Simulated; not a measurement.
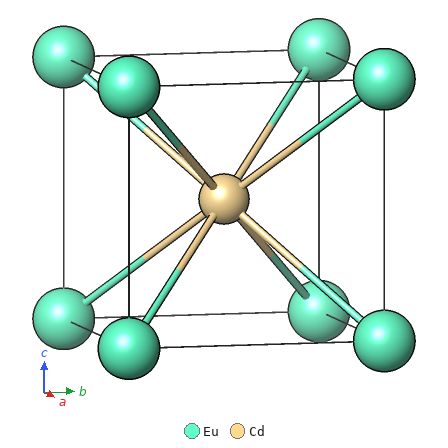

System: EuCd, space group Pm-3m (No. 221) (cell built by us, not taken from a database). The picture shows the cell.

Starting cell:
```
CELL_PARAMETERS angstrom
3.99128 0.00000 0.00000
0.00000 3.99128 0.00000
0.00000 0.00000 3.99128
ATOMIC_POSITIONS crystal
Eu 0.00000 0.00000 0.00000
Cd 0.50000 0.50000 0.50000
```

One of the inputs:
```
crystal:
  lattice:
    - [3.9912752601, 0.0, 0.0]
    - [0.0, 3.9912752601, 3.9912752601]
    - [0.0, 0.0, 7.9825505202]
  atoms:
    - { symbol: Eu, position: [0.0, 0.0, 0.0], spin: 7.0 }
    - { symbol: Cd, position: [0.5, 0.5, 0.0] }
    - { symbol: Eu, position: [0.0, 0.0, 0.5], spin: -7.0 }
    - { symbol: Cd, position: [0.5, 0.5, 0.5] }
basis:
  ecutwfc: 420
  ecutrho_ratio: 4
kpoints:
  mp_grid: { grid: [8, 8, 4] }
hamiltonian:
  xc: pbe
  hubbard: { sites: [{ species: Eu, l: f, u_eff: 6.0 }] }
scf:
  occupations: { method: gaussian, width: 0.05 }
  lower_state_search: "off"
output:
  forces: true
  stress: true
  eigenvalues: true
  populations: true
  hubbard: { sites: [{ species: Eu, l: f }] }
magnetization:
  spin_polarized: true
checkpoint:
  read: start.run
  write: ck
  compress: false
  write_wavefunctions: false
  write_every: 100000
```

Run as:
```bash
dft run input.yaml --threads 2 --pin off --max-ram 2662MiB --backend cpu --events-out ev --progress --plain --runs-dir out
```

How it was computed, with an electronic-structure code: plane-wave density functional theory, PAW datasets, Gaussian smearing 0.05 eV: magnetic starts at the geometry given; energies counted from the first row's state on a like mesh; signs (u up, d down) over the magnetic atoms in order; propagation vectors in reciprocal vectors of the given cell. Level: PBE+U, collinear spin. Hubbard U_eff: Eu 6 eV.

- PAW set: soft_2
- wave cutoff: 420 eV
- k mesh of first row: 8×8×8

Key: 1 = ferromagnetic (signs u); 2 = no spin polarisation; 3 = antiferromagnetic, doubled cell, propagation vector 0, 0, 1/2 (signs ud); 4 = antiferromagnetic, doubled cell, propagation vector 0, 1/2, 1/2 (signs ud); 5 = antiferromagnetic, doubled cell, propagation vector 1/2, 1/2, 1/2 (signs ud); 6 = small parallel starting moments (signs u).

Predict the energy relative to the first start of each magnetic start.

Among these starts the lowest is no. 4, at −7 meV/atom; the next, no. 1, is 7 meV/atom higher.

```json
{"magnetic start": "no. 1", "energy relative to the first start (meV/atom)": "0", "largest moment (μB)": "6.992", "pressure (GPa)": "0.00"}
{"magnetic start": "no. 2", "energy relative to the first start (meV/atom)": "5011", "largest moment (μB)": "0.000", "pressure (GPa)": "-1.39"}
{"magnetic start": "no. 3", "energy relative to the first start (meV/atom)": "2", "largest moment (μB)": "6.991", "pressure (GPa)": "-0.01"}
{"magnetic start": "no. 4", "energy relative to the first start (meV/atom)": "-7", "largest moment (μB)": "7.027", "pressure (GPa)": "-0.11"}
{"magnetic start": "no. 5", "energy relative to the first start (meV/atom)": "5", "largest moment (μB)": "6.972", "pressure (GPa)": "0.02"}
{"magnetic start": "no. 6", "energy relative to the first start (meV/atom)": "0", "largest moment (μB)": "6.992", "pressure (GPa)": "0.00"}
```

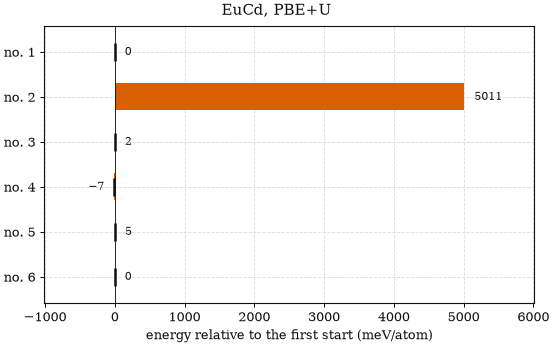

Timing: 6 of the runs behind this (PBE+U single point; inputs of 2 to 4 atoms) needed 4.5 to 24 s of wall time each (median 13 s), on 2 threads of Arm Neoverse V2. The hosts were shared with other jobs. The program was a development build.
